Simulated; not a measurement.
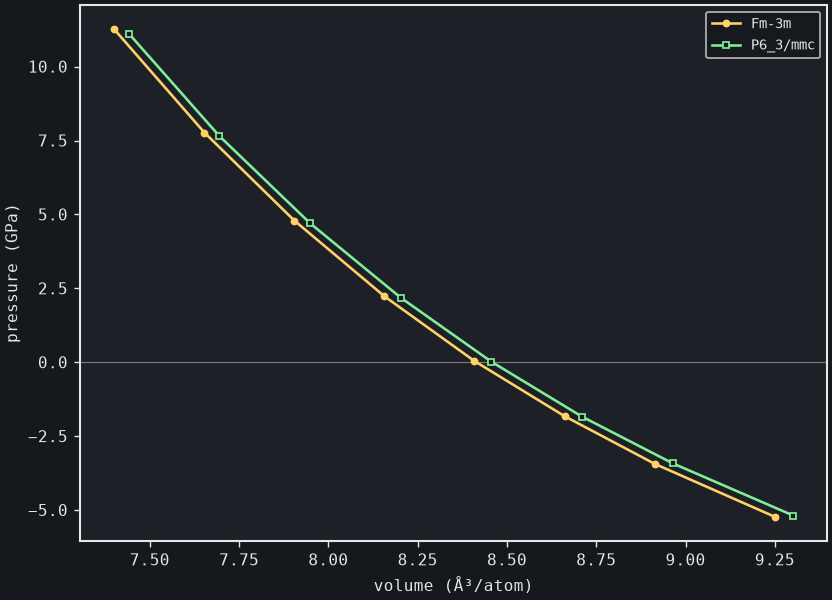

The plot gives the computed pressure against volume, with one curve for each structure, for LiF.

Computed with an electronic-structure code: third-order Birch-Murnaghan fit to density functional energies at scaled volumes of the given relaxed cell, shape and atoms relaxed at each volume (as far as symmetry leaves them free); energies count from the fitted minimum; plane waves with PAW datasets, Γ-centred k mesh. Level: PBE, no spin polarisation.

- wave cutoff: 420 eV
- occupations: Gaussian
- smearing width: 0.02 eV

Settings that differ: Fm-3m: k mesh 10×10×10; P6_3/mmc: k mesh 12×12×6.

Question: Order the curves by fitted equilibrium volume, smallest first.

Answer: Fm-3m 8.414, P6_3/mmc 8.459 Å³/atom.

Question: For Fm-3m: how does the pressure vary with volume?

Answer: It falls from 11.27 GPa at volume 7.400 Å³/atom to −5.23 GPa at 9.250 Å³/atom, and changes sign near 8.41 Å³/atom.

The computed values:

Fm-3m:
| volume (Å³/atom) | pressure (GPa) |
| --- | --- |
| 7.400 | 11.27 |
| 7.653 | 7.77 |
| 7.905 | 4.79 |
| 8.157 | 2.23 |
| 8.409 | 0.04 |
| 8.662 | −1.83 |
| 8.914 | −3.44 |
| 9.250 | −5.23 |

P6_3/mmc:
| volume (Å³/atom) | pressure (GPa) |
| --- | --- |
| 7.442 | 11.11 |
| 7.695 | 7.65 |
| 7.949 | 4.70 |
| 8.203 | 2.18 |
| 8.456 | 0.02 |
| 8.710 | −1.84 |
| 8.964 | −3.42 |
| 9.302 | −5.19 |

Wall-clock times, where recorded: PBE single point (7 runs, 2 atoms), 0.55 to 0.62 s each; PBE fixed-volume relaxation (7 runs, 4 atoms), 1.4 to 1.8 s each; PBE cell relaxation (2 runs, 2 to 4 atoms), 1.7 to 2.7 s each. They ran on one thread of AMD EPYC 9R45 (Zen 5) or Arm Neoverse V2. This isn't a like-for-like benchmark. The hosts were shared, and the program was a development build.
